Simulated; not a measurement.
The calculation's input:

```
crystal:
  lattice:
    - [-2.0600565933, 2.0600565933, 2.0600565933]
    - [2.0600565933, -2.0600565933, 2.0600565933]
    - [2.0600565933, 2.0600565933, -2.0600565933]
  atoms:
    - { symbol: Bi, position: [0.0, 0.0, 0.0] }
hamiltonian:
  xc: r2scan
  pseudopotentials:
    kind: paw
    paw:
      Bi: "pseudopotentials/Bi.paw"
basis:
  ecutwfc: 500
  fft_grid_basis: typed
kpoints:
  mp_grid: { grid: [13, 13, 13], shift: [0, 0, 0] }
magnetization:
  spin_polarized: false
scf:
  occupations: { method: fermi_dirac, width: 0.1 }
  lower_state_search: "off"
output:
  stress: true
  write_density: true
  write_potential: true
  elf: true
  volumetric_format: npy
```

Command:

```sh
dft run input.yaml --threads 1 --pin off --max-ram 3584MiB --backend cpu --events-out ev --progress --plain --runs-dir out
```

Below, planes, directions and counts refer to the conventional cell (a = 4.12 Å, b = 4.12 Å, c = 4.12 Å, α = 90.00°, β = 90.00°, γ = 90.00°).

Space group Im-3m; set up as Bi, bcc; a generated structure, not necessarily the stable one; changed on purpose from its base cell (volume × 1.12); computed pressure about −5 GPa in this cell; computed without spin polarisation.

Theory: DFT, r2SCAN, plane waves (500 eV) with PAW, scalar-relativistic.

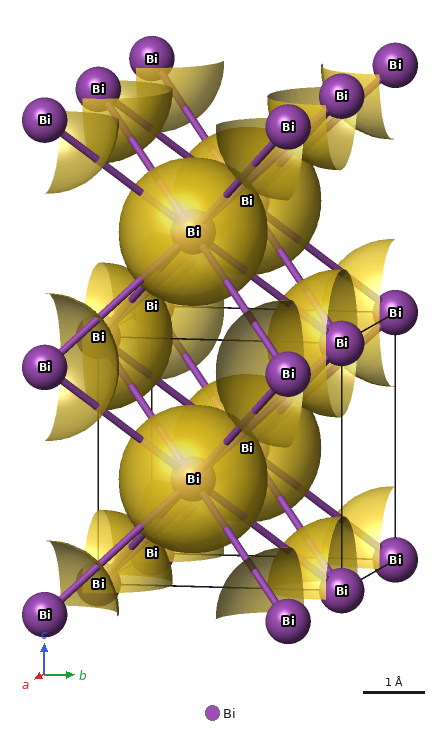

Bi. Isosurface of the valence electron density at 0.3 e/Å³ (yellow), seen slightly off an axis. Sticks mark near contacts.

Core electrons are frozen (PAW), and the valence fields are smoothed inside the atomic spheres.

> What does this surface tell about the bonding?

At this value the density breaks into separate islands; it holds about 80 % of the electrons treated as valence (semicore included). It bridges none of the near contacts. It is pinched off along the shortest Bi–Bi (3.57 Å) contacts. On the grid the lowest density along these lines, outside the cores, is 0.13 e/Å³ (Bi–Bi, 3.57 Å).

> Does the calculation give a band gap?

It has no gap at the Fermi level in this calculation.

The r2SCAN equation of state behind this took 9.9 s of wall time on one thread of Intel Xeon Platinum 8259CL (Skylake/Cascade Lake). The host was shared, so the time is rough. The program was a development build.
